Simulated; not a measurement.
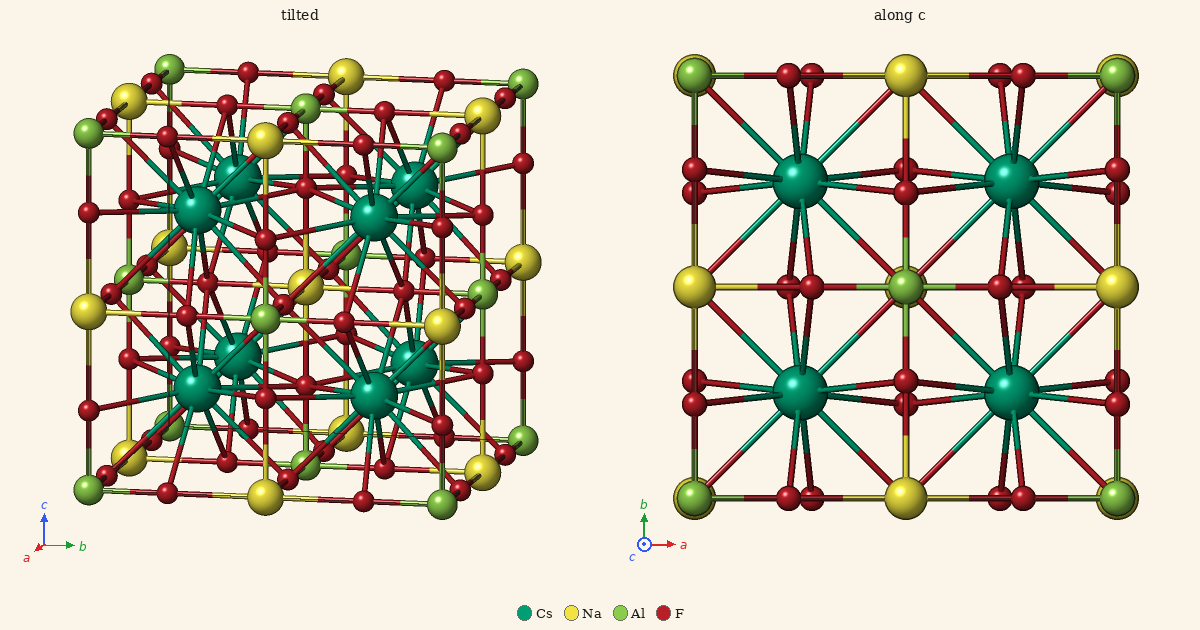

Shown here is a ball-and-stick view of the crystal, taken slightly off an axis and along the c axis. Lines trace the edges of the conventional unit cell. Cell: a = 8.33 Å, b = 8.33 Å, c = 8.33 Å, α = 90.00°, β = 90.00°, γ = 90.00°.

The structure is a generated cell, made by putting these elements into a known structure type (the compound may or may not exist in this form); no relaxation was done. It went into a calculation with the program.

> Notes on the structure:

It has the composition Cs2NaAlF6. The structure has Fm-3m (No. 225) symmetry and a face-centred cubic lattice. The structure is of the kind named double perovskite (elpasolite, K₂NaAlF₆ type). In the cell are 8 Cs, 4 Na, 4 Al, 24 F, which makes 4 formula units. Cs is linked to twelve F at about 3.0 Å. The neighbours of Na are six F in an octahedral arrangement at about 2.3 Å. The neighbours of Al are six F in an octahedral arrangement at about 1.9 Å. F is linked to four Cs, one Na and one Al in a distorted octahedral arrangement (about 3.0 Å to Cs, 2.3 Å to Na, 1.9 Å to Al). With all bonds counted the structure is a three-dimensional framework. Leaving out the bonds to Cs and Na, what remains is separate AlF6 groups.

The numbers come from DFT, PAW plane waves, PBE, using 420 eV cutoff, k-points about 0.26 Å⁻¹ apart, Fermi-Dirac smearing of 0.1 eV, no spin polarisation.

> Is the electronic structure metallic or gapped?

An insulator at this level, with a gap of 7.72 eV on the k-mesh.

> What net charge does each kind of atom have (Bader)?

Cs +0.90 e; Na +0.90 e; Al +2.59 e; F -0.88 e.

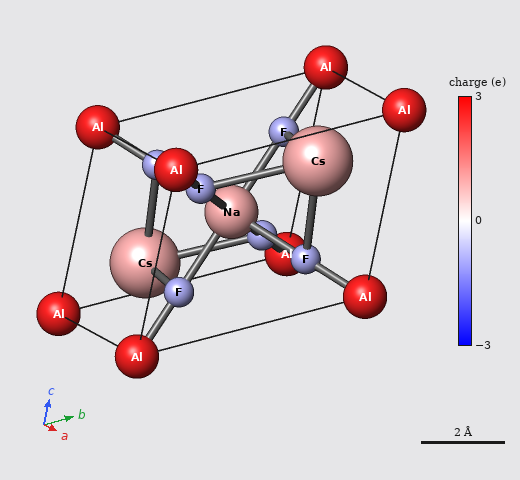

The atoms coloured by those charges. The run's cell of 10 atoms is drawn, so axes and origin can differ from the first picture.

> Are forces and stress small enough to call this relaxed?

No. The largest force is 0.35 eV/Å, on F. The pressure is 7.1 GPa, so the cell would expand.

Run time: the run behind this (10 atoms in its input) took 56 s of wall time on one thread (processor not recorded). The program was a development build.
